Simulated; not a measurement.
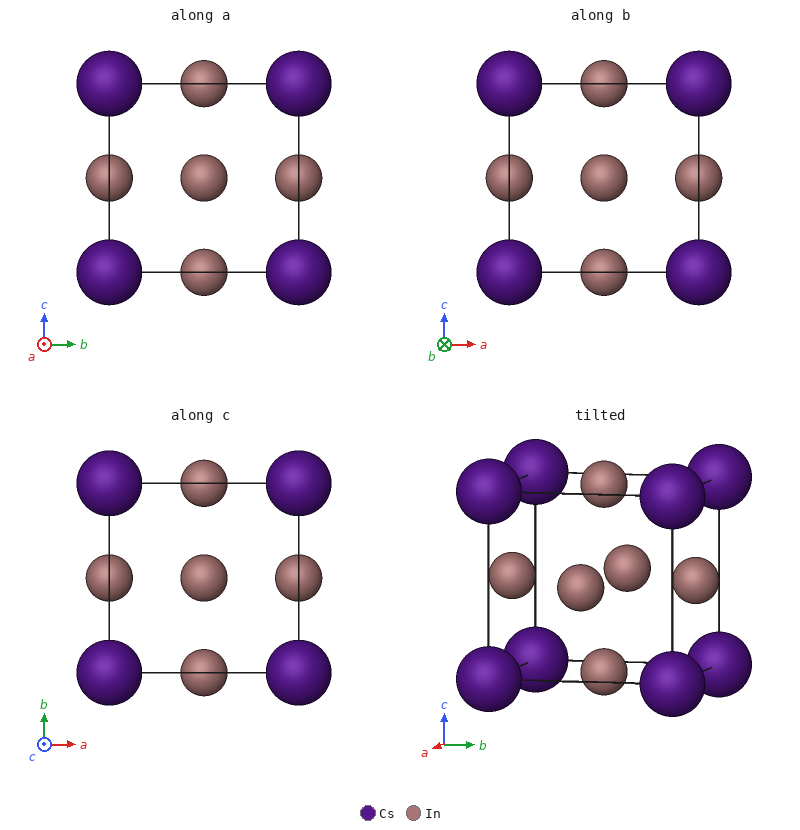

Spheres-only representation of a periodic structure, projected along the a axis, along the b axis, along the c axis and slightly off an axis. The unit cell is outlined; an atom on or near a face, edge or corner is repeated at each equivalent position.

Lattice parameters: a = 5.2894 Å, b = 5.2894 Å, c = 5.2709 Å, α = 90.000°, β = 90.000°, γ = 90.000°.

### Set out the cell and atoms as a CIF in P1 with every atom of the cell.

```cif
data_structure
_symmetry_space_group_name_H-M 'P 1'
_symmetry_Int_Tables_number 1
_cell_length_a 5.2894
_cell_length_b 5.2894
_cell_length_c 5.2709
_cell_angle_alpha 90.000
_cell_angle_beta 90.000
_cell_angle_gamma 90.000
_cell_volume 147.47
loop_
_atom_site_label
_atom_site_type_symbol
_atom_site_fract_x
_atom_site_fract_y
_atom_site_fract_z
_atom_site_occupancy
Cs1 Cs 0.0000 0.0000 0.0000 1
In1 In 0.0000 0.5000 0.5000 1
In2 In 0.5000 0.0000 0.5000 1
In3 In 0.5000 0.5000 0.0000 1
```

The structure was taken from a structure type filled with these elements by a generator (whether the compound takes this form wasn't checked). This is the structure after a relaxation with DFT PBE, scalar-relativistic, plane waves, PAW.

Timing: the PBE cell relaxation behind this (4 atoms in its input) took 38 s of wall time on one thread of Intel Xeon 6975P-C (Granite Rapids), with a peak memory of 0.75 GiB. Launch command: `dft run input.yaml --threads 1 --pin off --max-ram 2560MiB --backend cpu --events-out ev --progress --plain --runs-dir out`. The host was shared, and the program was a development build.
